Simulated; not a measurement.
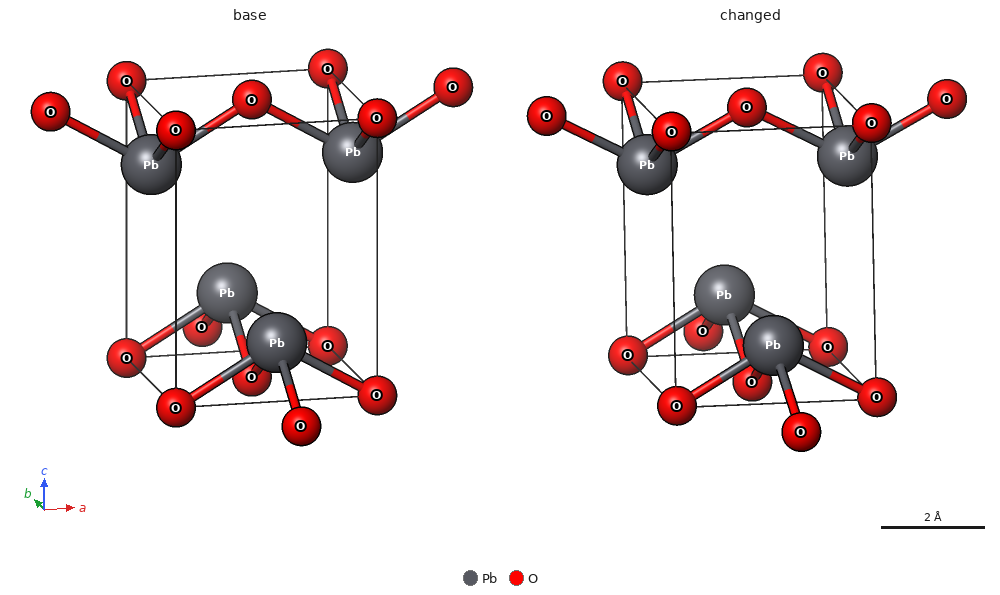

Left: crystalline PbO (built on the PbO type). Right: the same structure after one change, at the same scale. A ball-and-stick model of the cell of the calculation, seen slightly off an axis.

The calculation used an electronic-structure code, DFT PBE, scalar-relativistic, plane waves, PAW. (plane-wave cutoff 420 eV; k-point mesh 8 × 8 × 6; occupations gaussian; smearing width 0.05 eV; no spin polarisation)

What distinguishes the right structure from the left one?

The cell is strained by +1.7 % roughly along [2 2 −1], +0.9 % roughly along [1 −2 −1], −2.7 % roughly along [1 0 1] (volume −0.2 %) and atoms are displaced by up to 0.08 Å (root mean square over those that move 0.06 Å) relative to the cell. No relaxation follows.

What does the change do?

Some distances before and after: O–Pb 2.352 → 2.232 to 2.455 Å. The space group (tolerance 0.01 Å) goes from P4/nmm (No. 129) to P1 (No. 1). Energy change: +25.1 meV per atom. The pressure goes from 0.0 to 1.2 GPa. The principal stresses (compression positive) are 4.5 GPa along [2 0 1], 0.7 GPa along [2 −2 −3], −1.4 GPa roughly along [1 3 −1]. The largest force is 0.81 eV/Å, on an O atom. The forces mostly point back along the displacements (cosine −0.86). The gap on the k-mesh goes from 1.80 to 1.72 eV.

Limits of the set-up: without a dispersion correction the spacing of layers or molecules that only dispersion holds together is unreliable.

Wall-clock times with 4 atoms in the input: PBE cell relaxation, 9.1 s; PBE single point, 21 s. They ran on 2 threads of Arm Neoverse V1. Launch command: `dft run input.yaml --threads 2 --pin off --max-ram 2662MiB --backend cpu --events-out ev --progress --plain --runs-dir out`. This isn't a like-for-like benchmark. The hosts were shared with other jobs. The program was a development build.
